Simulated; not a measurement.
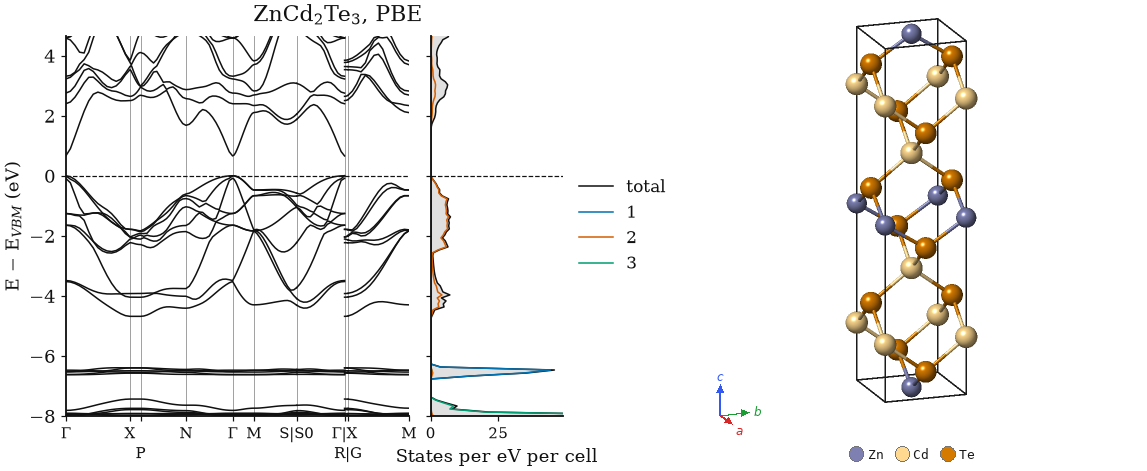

Band structure and density of states, beside the structure. Energies are counted from the top of the valence band. The partial curves are projected on Löwdin-orthogonalised atomic shells; they sum to less than the total at higher energies, where shells without a projector contribute.

System: ZnCd₂Te₃, space group I-4m2 (No. 119), 6 atoms in the cell.

Computed with an electronic-structure code: DFT PBE, scalar-relativistic, plane waves, PAW, no spin polarisation, 8×8×8 k mesh, Gaussian smearing of 0.02 eV.

Question: Assign each number in the legend. The candidates: Cd 4d, Te 5p, Zn 3d.

Answer: 1 is Zn 3d; 2 is Te 5p; 3 is Cd 4d.

Question: Is there a gap? Give its size, its kind and where the band edges lie.

Answer: The bands leave a gap. The gap along this path is 0.66 eV and direct: both edges lie at Γ.

The structure is an invented one, so it need not be a known or stable phase. Spin-orbit coupling is left out, which matters for Te.

The PBE single point behind this (6 atoms in its input) took 12 min (wall time) on one thread of Intel Xeon at 2.5 GHz (Skylake/Cascade Lake), with a peak memory of 1.4 GiB. The host was shared with other jobs. The program was a development build.
